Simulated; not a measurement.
PtSe

```cif
data_structure
_symmetry_space_group_name_H-M 'P 1'
_symmetry_Int_Tables_number 1
_cell_length_a 5.2868
_cell_length_b 5.2868
_cell_length_c 5.2868
_cell_angle_alpha 90.000
_cell_angle_beta 90.000
_cell_angle_gamma 90.000
_cell_volume 147.76
loop_
_atom_site_label
_atom_site_type_symbol
_atom_site_fract_x
_atom_site_fract_y
_atom_site_fract_z
_atom_site_occupancy
Pt1 Pt 0.50000 0.00000 0.00000 1
Pt2 Pt 0.00000 0.50000 0.00000 1
Pt3 Pt 0.00000 0.00000 0.50000 1
Pt4 Pt 0.50000 0.50000 0.50000 1
Se1 Se 0.00000 0.00000 0.00000 1
Se2 Se 0.50000 0.50000 0.00000 1
Se3 Se 0.50000 0.00000 0.50000 1
Se4 Se 0.00000 0.50000 0.50000 1
```

Space group Fm-3m; a generated structure, not necessarily the stable one; built by placing these elements on a known structure type.

These are results of Kohn-Sham DFT of a periodic cell, PBE, built-in PAW, not measurements.

In a PAW calculation such maps are meaningful between the atoms, not at the nuclei.

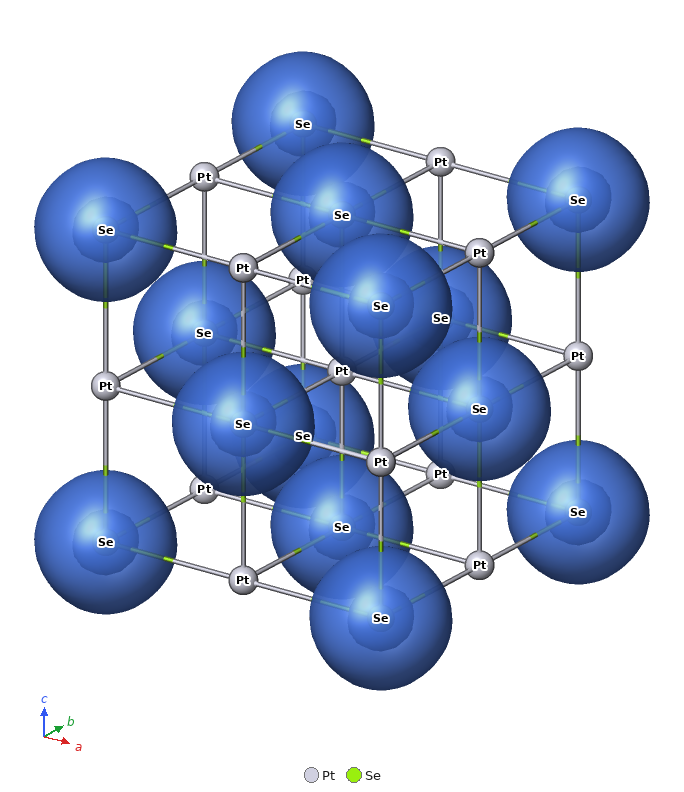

Figure 1. Isosurface of the ELF at 0.6 (blue), seen at an oblique angle. Core shells and regions of very low density are left out. Sticks mark near contacts.

**Describe the localisation domains.**

At this value the surface marks out four regions wrapped around Se (the valence shell of each), counted in one cell of 8 atoms. Any copies at cell faces, edges or corners count once. Along the contacts the grid gives the following. Pt–Se (2.64 Å): the ELF is about 0.40 at the midpoint.

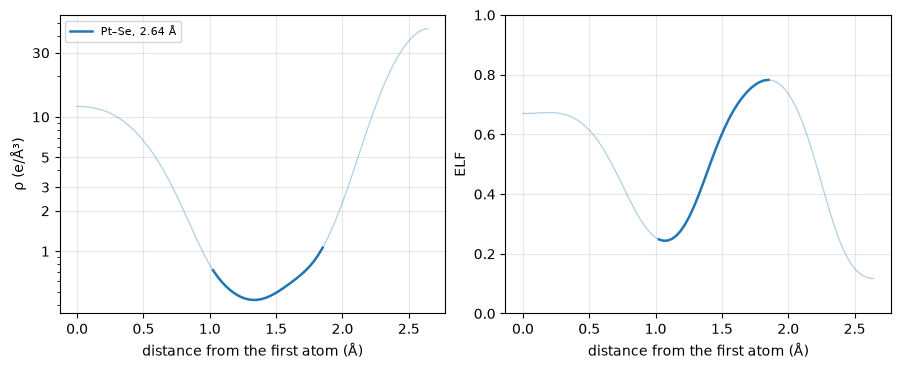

Figure 2. Valence pseudo-density and ELF along straight lines between neighbouring atoms. Thin, pale parts lie inside the atomic spheres.

**What can be read from the curves?**

Pt–Se (2.64 Å): ρ at the midpoint is about 0.43 e/Å³; the ELF is about 0.40 at the midpoint.

**Does the calculation give a band gap?**

It has no gap at the Fermi level in this calculation; for some compounds with open d or f shells that is a failure of the functional, or of the magnetic order tried, and not a property.

Run time: the PBE cell relaxation behind this (2 atoms in its input) took 5.4 s (wall time) on 2 threads of Intel Xeon Platinum 8488C (Sapphire Rapids), with a peak memory of 0.4 GiB. Command: `dft run input.yaml --threads 2 --pin off --max-ram 5632MiB --backend cpu --events-out ev --progress --plain --runs-dir out`. The host was shared, and the program was a development build.
